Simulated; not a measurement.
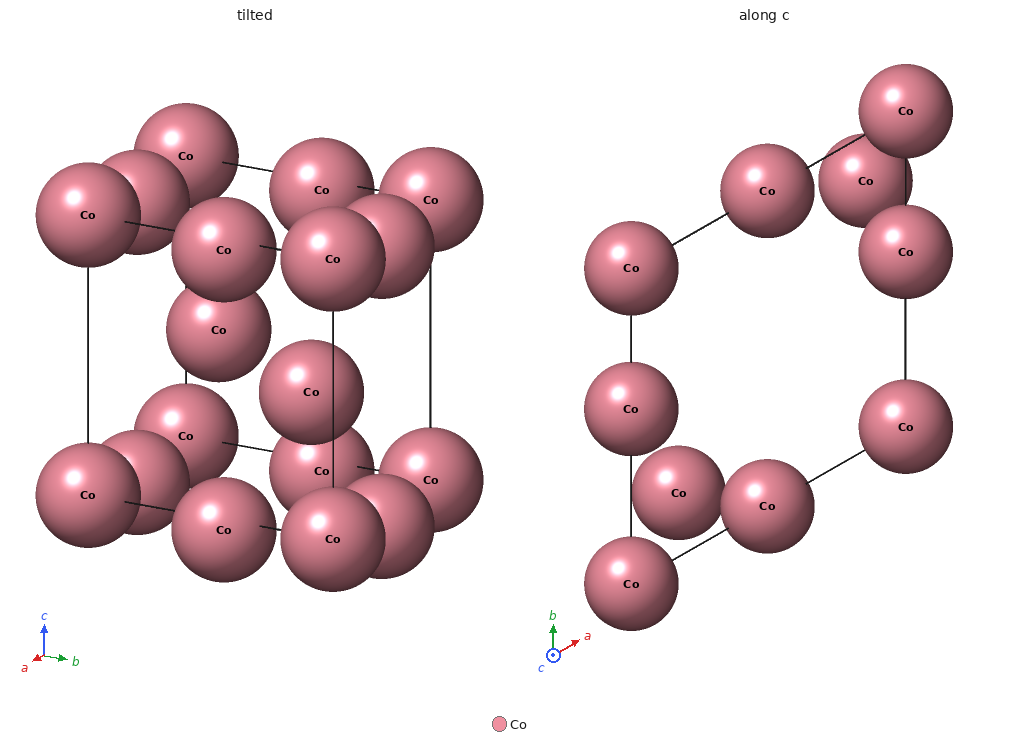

The image is a spheres-only drawing of a crystal, viewed slightly off an axis and along the c axis. The frame is the simulation cell; atoms at its boundary are shown with their periodic copies.

The element is cobalt. Its symmetry is the lowest possible, P1. The cell holds five atoms.

Note that this is a known structure type with an atom taken out, added or moved, with the atoms shaken, and that it hasn't been relaxed. It was run through an electronic-structure code as a DFT input.

At this level of theory the cell isn't at rest (stretched, at -14 GPa and force components up to 1.5 eV/Å), so its distances can differ from those at equilibrium, the more so the softer the solid.

Cost: the run behind this (5 atoms in its input) took 5.9 min of wall time on 2 threads (processor not recorded). The program was a development build.
